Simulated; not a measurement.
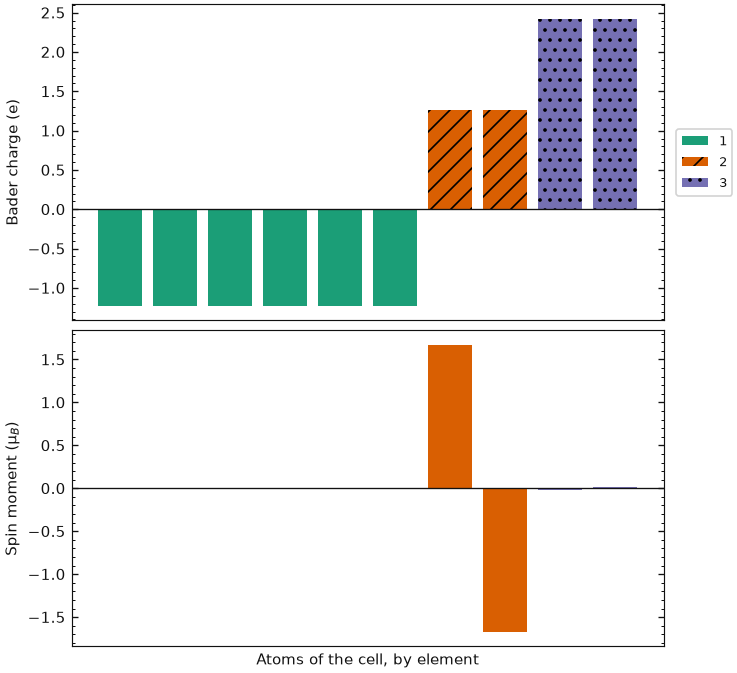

Bader charges of the atoms (positive: electrons lost), with their spin moments below.

The material is TiNiO3, space group R-3 (No. 148), 10 atoms in the cell, a structure borrowed from another compound.

Method: DFT with PBE, PAW plane waves, Ueff = 2.63 eV on Ni d; Ueff = 6.87 eV on Ti d, spin-polarised, 4×4×4 k mesh, 420 eV cutoff, cold smearing of 0.027 eV.

Q: Which number is which element?

A: 1 is O; 2 is Ni; 3 is Ti. The Bader charges are Ti +2.42 e, Ni +1.26 e and O −1.23 e.

The structure was built from a prototype or by substitution, so it need not be a known phase. The atoms aren't at rest in this cell (largest force 1.4 eV/Å), so the relaxed material can differ. The cell is at 11 GPa in this functional.

The run behind this (10 atoms in its input) took 88 s (wall time) on 2 threads (processor not recorded). The program was a development build.
